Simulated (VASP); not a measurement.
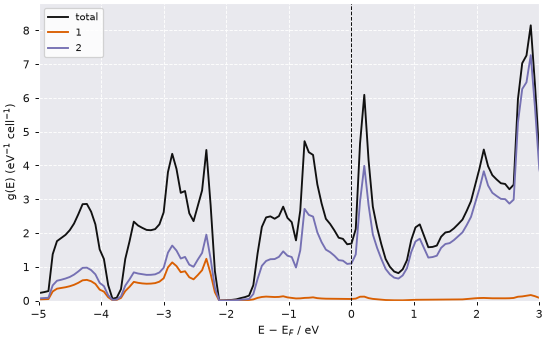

Density of states. Energies are counted from the Fermi level. The partial curves are projected inside the PAW spheres; the rest of the total lies in parts that aren't drawn and between the spheres.

Calculation on CdI2-type Ti$_{2}$C, space group P-3m1, 3 atoms in the cell; a = 3.064 Å, c = 4.926 Å (hexagonal axes).

Level of theory: PBE, VASP PAW PBE potentials, release 64 (Ti_sv, C), no spin polarisation, no spin-orbit coupling, 12×12×8 k mesh in the self-consistent step, 520 eV cutoff, Gaussian smearing of 0.1 eV; code VASP.

> The numbered curves are projections. Which is which? The candidates: C, Ti.

1 is C; 2 is Ti.

> Metal or insulator, and how many states lie at the Fermi level?

It is a metal. The density of states is about 2 per eV and cell at the Fermi level (mean within 0.1 eV) and changes fast nearby: within 0.3 eV it runs from 1.7 to 6.1 per eV and cell.

The density of states was taken on a 18×18×12 mesh with the tetrahedron method. The cell was built by a generator and needn't be a form met in nature.

Timing: the VASP run behind this (3 atoms in its input) took 57 s of wall time on 4 MPI ranks of Intel Xeon Platinum 8488C (Sapphire Rapids). Command: `mpirun -np 4 vasp_std > vasp.out`. The host was shared, so the time is rough.
